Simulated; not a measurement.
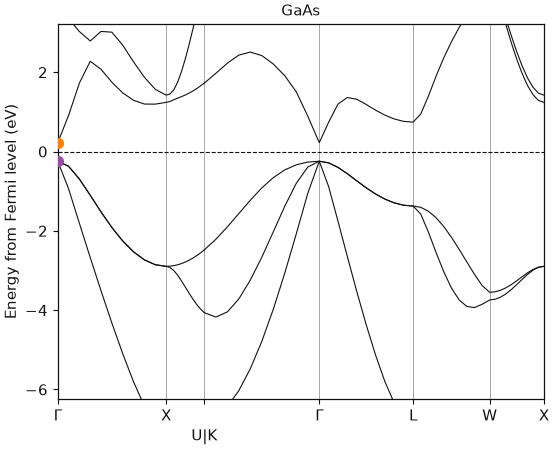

Band structure of GaAs, space group F-43m (No. 216), 2 atoms in the cell, zincblende type. Level of theory: DFT, PBE, plane waves, PAW, no spin polarisation, 8×8×8 k mesh, 420 eV cutoff, Fermi-Dirac smearing of 0.02 eV. Energies are counted from the Fermi level.

The material is gapped. The gap along this path is 0.47 eV and direct: both edges lie at Γ. Three bands meet at the valence-band top at Γ: it is triply degenerate (spin aside). The direct gaps are 0.47 eV at Γ, 2.11 eV at L and 4.13 eV at X.

The PBE band structure behind this (2 atoms in its input) took 2.7 s of wall time on 2 threads of Arm Neoverse V1. The host was shared with other jobs. The program was a development build.
